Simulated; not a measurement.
## Geometry relaxation of In₄Sb₃As (part 1 of 2)

The run: geometry relaxation of In₄Sb₃As (P-4m2, 8 atoms in the cell). Method and program: DFT PBE, scalar-relativistic, plane waves, PAW, no spin polarisation.

The structure was made by a generator, so it may or may not be a known phase. Figures and captions count atoms from 1; the log counts them from 0 in places.

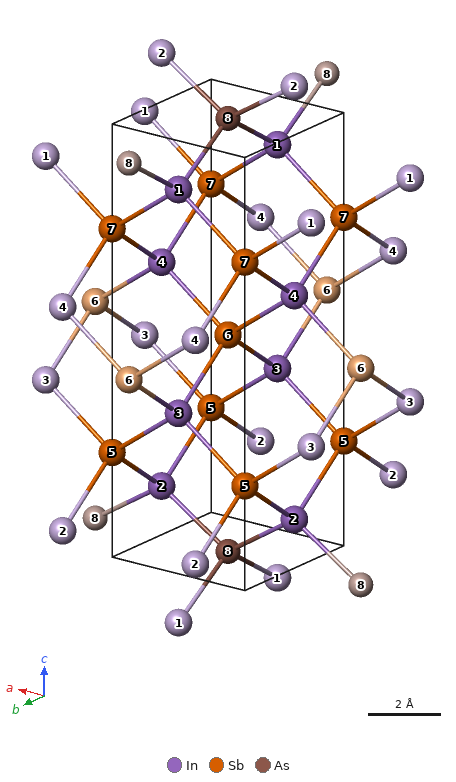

**Figure 1.** The input geometry (ball-and-stick view of the cell of the calculation, seen at an oblique angle; neighbours outside the cell are drawn fainter; atoms are numbered from 1 in the order of the input).

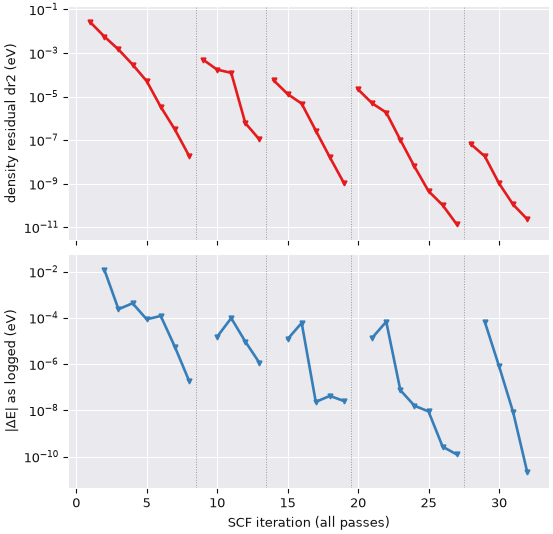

**Figure 2.** Convergence of the self-consistent field: density residual dr2 and size of the energy change against the SCF iteration. The dotted lines part the SCF passes of the relaxation: geometry steps, rejected trials and re-solves on a re-selected basis. The 5 passes take 5 to 8 iterations each, 32 in all.

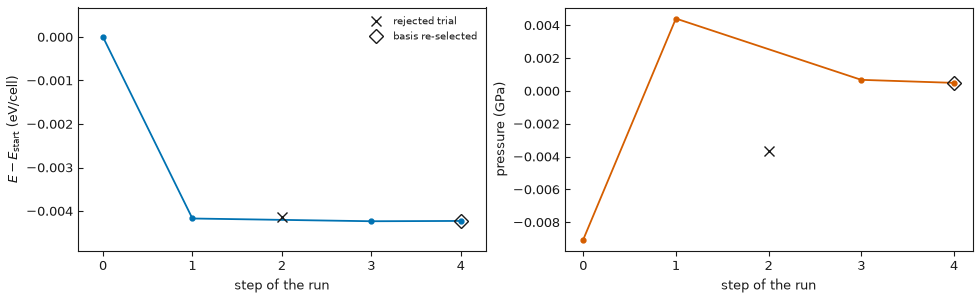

**Figure 3.** Progress of the relaxation, step by step (the first geometry is step 0 here and step 1 in the log).

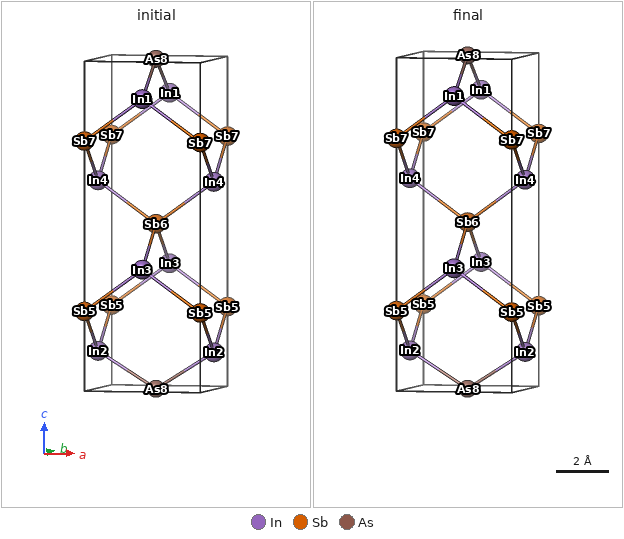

**Figure 4.** Before (left) and after (right) the relaxation, at one scale (ball-and-stick view of the cell of the calculation, seen at an oblique angle). The energy falls by 4.2 meV per cell of the calculation in 3 geometry steps. Largest force component: 0.0069 eV/Å at the start, 0.00089 eV/Å at the end. The pressure goes from −0.01 to 0.00 GPa. The line search rejected the trial step at point 2 (counted from 0) and went back. No atom moves by more than 0.005 Å relative to the cell. The drawn cell changes at constant volume: a = b 4.641 → 4.617 Å (−0.5 %), c 12.893 → 13.030 Å (+1.1 %). The space group stays P-4m2 (No. 115). A last SCF at the same geometry on a re-selected plane-wave basis shifts the energy by +0.0 meV per cell of the calculation.

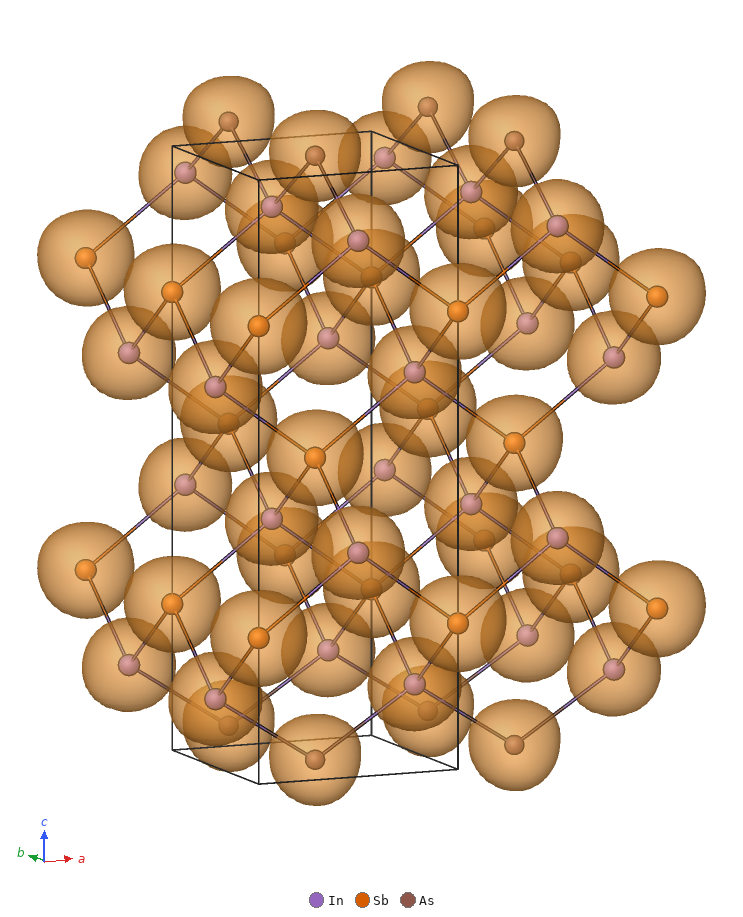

**Figure 5.** Isosurface of the valence pseudo-density at 0.5 e/Å³ (orange), seen slightly off an axis. Sticks mark near contacts. The outline is the cell set on symmetry axes. At this value the density breaks into separate islands; it holds about 75 % of the electrons treated as valence (semicore included). It is pinched off along the In–As (2.74 Å) and In–Sb (2.85 Å) contacts. On the grid the lowest density along these lines, outside the cores, is 0.34 e/Å³ (In–As, 2.74 Å) and 0.33 e/Å³ (In–Sb, 2.85 Å). The fields are those of the smooth PAW valence density.

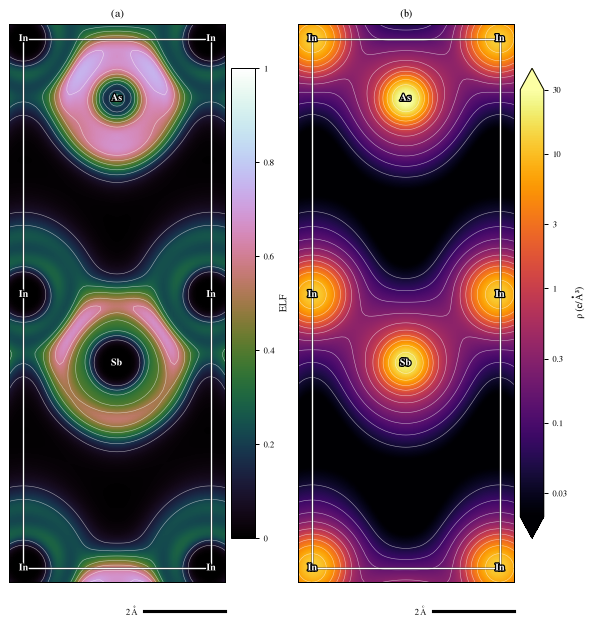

**Figure 6.** (a) ELF; (b) valence charge density (pseudo) on the (010) plane of the conventional cell. In–Sb (2.86 Å): ρ at the midpoint is about 0.34 e/Å³; the ELF peaks at about 0.65 between the atoms. Away from the nuclei the density in this plane falls to 0.007 e/Å³ at its lowest.

These pictures come from the run below.

### Input file
```yaml
crystal:
  lattice:
    - [4.6413502786, 0.0, 0.0]
    - [0.0, 4.6413502786, 0.0]
    - [0.0, 0.0, 12.8930099088]
  atoms:
    - { symbol: In, position: [0.5, 0.0, 0.8874991139] }
    - { symbol: In, position: [0.0, 0.5, 0.1125008861] }
    - { symbol: In, position: [0.5, 0.0, 0.3706279498] }
    - { symbol: In, position: [0.0, 0.5, 0.6293720502] }
    - { symbol: Sb, position: [0.0, 0.0, 0.2416879236] }
    - { symbol: Sb, position: [0.5, 0.5, 0.5] }
    - { symbol: Sb, position: [0.0, 0.0, 0.7583120764] }
    - { symbol: As, position: [0.5, 0.5, 0.0] }
basis:
  ecutwfc: 420
kpoints:
  mp_grid: { grid: [8, 8, 4] }
hamiltonian:
  xc: pbe
scf:
  occupations: { method: gaussian, width: 0.1 }
output:
  forces: true
  stress: true
  eigenvalues: true
  write_density: true
  write_potential: true
  elf: true
  volumetric_format: npy
relax:
  adjacent_minimum: "off"
  f_tol: 0.01
  max_steps: 80
  cell: { stress_tol: 0.05 }
```

Launch command:
```bash
dft run input.yaml --threads 1 --pin off --max-ram 2560MiB --backend cpu --events-out ev --progress --plain --runs-dir out
```

### The program's output
```
Engine: dft, aarch64-unknown-linux-gnu
Pseudopotentials: kind: paw
Pseudopotential: In, paw, valence charge 13, recommended cutoff 420 eV (normal), In.paw
Pseudopotential: Sb, paw, valence charge 15, recommended cutoff 420 eV (normal), Sb.paw
Pseudopotential: As, paw, valence charge 15, recommended cutoff 420 eV (normal), As.paw
Functional definition: PBE
  parameter kappa = 0.804
  parameter beta = 0.06672455060314922
  exchange = pbe_x(kappa = kappa, mu = beta*pi^2/3)
  correlation = pbe_c(beta = beta)
Crystal: 8 atoms, lattice volume = 277.743 Å³
Basis set: ecut = 420 eV, 5435 PW (Γ), exchange–correlation on 64×64×180 points (8 copies of the dense FFT grid, shifted against one another)
Bands: 68, of which v1, the nominal top of the filled ones, is band 56 counted from 1 (55 counted from 0)
Symmetry: 8 space group operations
Space group: P-4m2 (ITA 115), of the structure as read, at distance tolerance 6.5e-5 Å
k-points: 45 of 256 (time reversal used)
Non-local potential: In, projectors of the file, l = 0: 2, l = 1: 2, l = 2: 2, l = 3: 2
Non-local potential: Sb, projectors of the file, l = 0: 2, l = 1: 2, l = 2: 2, l = 3: 2
Non-local potential: As, projectors of the file, l = 0: 2, l = 1: 2, l = 2: 3, l = 3: 1
PAW form: soft (Blöchl's): semilocal exchange-correlation on the pseudo side does not see the compensation charge
PAW one-centre angular grid: In, 590 points (default); XC on 64 Gauss nodes
PAW one-centre angular grid: Sb, 590 points (default); XC on 64 Gauss nodes
PAW one-centre angular grid: As, 590 points (default); XC on 64 Gauss nodes
Initial density: superposition of atomic densities (neutral atoms: chi_scale 0, normalization atom), corrected by the library's trained network
Initial wavefunctions: pseudopotential atomic-orbital guess
Functional: x = pbe(κ = 0.804, μ = 0.2195149727645171), c = pbe(β = 0.06672455060314922)
SCF iter   1: F=—  HF=-46702.122100 eV  |F-HF|=—  |Δ(HF+E_count)|=         —  Δρ=1.89e-3  dr2=2.60e-2  ethr=1.77e-3  ⟨swp⟩=6.4  Hψ=11751  notcnv=0  defer=4
preconditioner: auto → Resta (q_TF=auto, 2.345 Å⁻¹)  ε∞=3.0  [insulator: Δε(μ)=0.218 eV  Ē_g=13.260 eV  σ=0.100 eV  W_gap=0.62  n_scr=56 (ndim 8)  ℏωp=18.9 eV  f_vac=0.126  D(μ)=0.16/eV (n_scr^D=0)  ε∞_Penn≈3.0]
SCF iter   2: F=—  HF=-46702.110065 eV  |F-HF|=—  |Δ(HF+E_count)|=   1.20e-2  Δρ=9.77e-4  dr2=5.73e-3  ethr=2.32e-5  ⟨swp⟩=2.0  Hψ=5154  notcnv=0  defer=4
SCF iter   3: F=—  HF=-46702.109829 eV  |F-HF|=—  |Δ(HF+E_count)|=   2.37e-4  Δρ=3.91e-4  dr2=1.46e-3  ethr=5.12e-6  ⟨swp⟩=2.0  Hψ=3410  notcnv=0  defer=4
SCF iter   4: F=—  HF=-46702.110259 eV  |F-HF|=—  |Δ(HF+E_count)|=   4.30e-4  Δρ=2.22e-4  dr2=2.98e-4  ethr=1.31e-6  ⟨swp⟩=2.0  Hψ=3504  notcnv=0  defer=4
SCF iter   5: F=—  HF=-46702.110346 eV  |F-HF|=—  |Δ(HF+E_count)|=   8.71e-5  Δρ=8.37e-5  dr2=5.17e-5  ethr=2.66e-7  ⟨swp⟩=2.6  Hψ=3934  notcnv=0  defer=4
SCF iter   6: F=—  HF=-46702.110467 eV  |F-HF|=—  |Δ(HF+E_count)|=   1.21e-4  Δρ=2.77e-5  dr2=3.40e-6  ethr=4.62e-8  ⟨swp⟩=2.0  Hψ=3503  notcnv=0  defer=5
SCF iter   7: F=—  HF=-46702.110473 eV  |F-HF|=—  |Δ(HF+E_count)|=   5.63e-6  Δρ=8.83e-6  dr2=3.12e-7  ethr=3.03e-9  ⟨swp⟩=2.0  Hψ=5308  notcnv=0  defer=5
SCF iter   8: F=-46702.110473 eV  HF=-46702.110473 eV  |F-HF|=2.77e-8  |Δ(HF+E_count)|=   1.95e-7  Δρ=2.55e-6  dr2=1.97e-8  ethr=8.93e-11  ⟨swp⟩=14.9  Hψ=24822  notcnv=0
SCF 1 converged in 8 iterations: F = -46702.110473 eV  dr2 = 1.97e-8
  greatest PAW one-centre occupation: 0.999 electrons in one spin orbital (limit 2), on the As atom at site 7 (counted from 0), in its partial waves of l = 2
relax step   1: F+E_penalty+E_count = -46702.11047292 eV  Δ(F+E_penalty+E_count) = +0.000e0 eV  max|allowed force component| = 6.907e-3 eV/Å  Δτ_max = 0.0000 Å  P = -0.009 GPa  Ω = 277.743 Å³  (8 SCF iters, dr2 threshold 1.00e-7 eV, accepted)
Crystal: 8 atoms, lattice volume = 277.689 Å³
Initial density: handed on by an earlier stage of this run
Initial wavefunctions: those handed on with the density
iter 1 solved again at ethr=4.36e-7 eV; its pass at ethr=3.10e-3 eV (dr2=4.88e-4 eV) is discarded
SCF iter   1: F=—  HF=-46702.114540 eV  |F-HF|=—  |Δ(HF+E_count)|=         —  Δρ=4.21e-4  dr2=5.01e-4  ethr=4.36e-7  ⟨swp⟩=2.8  Hψ=16291  notcnv=0
preconditioner: auto → Resta (q_TF=auto, 2.345 Å⁻¹)  ε∞=3.0  [insulator: Δε(μ)=0.257 eV  Ē_g=13.246 eV  σ=0.100 eV  W_gap=0.74  n_scr=56 (ndim 8)  ℏωp=18.9 eV  f_vac=0.116  D(μ)=0.17/eV (n_scr^D=0)  ε∞_Penn≈3.0]
SCF iter   2: F=—  HF=-46702.114555 eV  |F-HF|=—  |Δ(HF+E_count)|=   1.53e-5  Δρ=2.47e-4  dr2=1.73e-4  ethr=4.36e-7  ⟨swp⟩=1.1  Hψ=3066  notcnv=0
SCF iter   3: F=—  HF=-46702.114653 eV  |F-HF|=—  |Δ(HF+E_count)|=   9.78e-5  Δρ=8.37e-5  dr2=1.24e-4  ethr=1.54e-7  ⟨swp⟩=2.0  Hψ=3705  notcnv=0
SCF iter   4: F=—  HF=-46702.114643 eV  |F-HF|=—  |Δ(HF+E_count)|=   9.45e-6  Δρ=1.68e-5  dr2=6.11e-7  ethr=1.11e-7  ⟨swp⟩=1.8  Hψ=3167  notcnv=0
SCF iter   5: F=-46702.114645 eV  HF=-46702.114644 eV  |F-HF|=1.52e-7  |Δ(HF+E_count)|=   1.14e-6  Δρ=6.74e-6  dr2=1.08e-7  ethr=1.79e-10  ⟨swp⟩=12.2  Hψ=23326  notcnv=0
SCF 2 converged in 5 iterations: F = -46702.114645 eV  dr2 = 1.08e-7
relax step   2: F+E_penalty+E_count = -46702.11464456 eV  Δ(F+E_penalty+E_count) = -4.172e-3 eV  max|allowed force component| = 1.524e-2 eV/Å  Δτ_max = 0.0035 Å  P = +0.004 GPa  Ω = 277.689 Å³  energy of the carried Pulay correction = +1.290e-5 eV  (5 SCF iters, dr2 threshold 2.00e-7 eV, accepted)
Crystal: 8 atoms, lattice volume = 277.734 Å³
iter 1 solved again at ethr=6.40e-8 eV; its pass at ethr=3.10e-3 eV (dr2=7.17e-5 eV) is discarded
SCF iter   1: F=—  HF=-46702.114574 eV  |F-HF|=—  |Δ(HF+E_count)|=         —  Δρ=1.53e-4  dr2=5.70e-5  ethr=6.40e-8  ⟨swp⟩=3.0  Hψ=14527  notcnv=0
preconditioner: auto → Resta (q_TF=auto, 2.345 Å⁻¹)  ε∞=3.0  [insulator: Δε(μ)=0.249 eV  Ē_g=13.246 eV  σ=0.100 eV  W_gap=0.74  n_scr=56 (ndim 8)  ℏωp=18.9 eV  f_vac=0.117  D(μ)=0.17/eV (n_scr^D=0)  ε∞_Penn≈3.0]
SCF iter   2: F=—  HF=-46702.114562 eV  |F-HF|=—  |Δ(HF+E_count)|=   1.21e-5  Δρ=7.50e-5  dr2=1.32e-5  ethr=5.09e-8  ⟨swp⟩=1.9  Hψ=3490  notcnv=0
SCF iter   3: F=—  HF=-46702.114622 eV  |F-HF|=—  |Δ(HF+E_count)|=   6.05e-5  Δρ=3.36e-5  dr2=4.77e-6  ethr=1.18e-8  ⟨swp⟩=2.3  Hψ=4190  notcnv=0
SCF iter   4: F=—  HF=-46702.114622 eV  |F-HF|=—  |Δ(HF+E_count)|=   2.33e-8  Δρ=6.22e-6  dr2=2.77e-7  ethr=4.26e-9  ⟨swp⟩=2.0  Hψ=4506  notcnv=0
SCF iter   5: F=—  HF=-46702.114622 eV  |F-HF|=—  |Δ(HF+E_count)|=   4.22e-8  Δρ=2.40e-6  dr2=1.64e-8  ethr=2.48e-10  ⟨swp⟩=2.0  Hψ=5563  notcnv=0
SCF iter   6: F=-46702.114622 eV  HF=-46702.114622 eV  |F-HF|=3.20e-10  |Δ(HF+E_count)|=   2.54e-8  Δρ=4.81e-7  dr2=1.07e-9  ethr=1.30e-11  ⟨swp⟩=9.5  Hψ=18061  notcnv=0
SCF 3 converged in 6 iterations: F = -46702.114622 eV  dr2 = 1.07e-9
relax step   3: F+E_penalty+E_count = -46702.11462214 eV  Δ(F+E_penalty+E_count) = +2.242e-5 eV  max|allowed force component| = 2.382e-2 eV/Å  Δτ_max = 0.0035 Å  P = -0.004 GPa  Ω = 277.734 Å³  energy of the carried Pulay correction = +4.782e-6 eV  (6 SCF iters, dr2 threshold 1.45e-8 eV, rejected (line search))
Crystal: 8 atoms, lattice volume = 277.711 Å³
iter 1 solved again at ethr=2.29e-8 eV; its pass at ethr=3.10e-3 eV (dr2=2.57e-5 eV) is discarded
```

Cost: the PBE cell relaxation behind this (8 atoms in its input) took 6.9 min of wall time on one thread of Arm Neoverse V2, with a peak memory of 0.87 GiB. The host was shared with other jobs. The program was a development build.
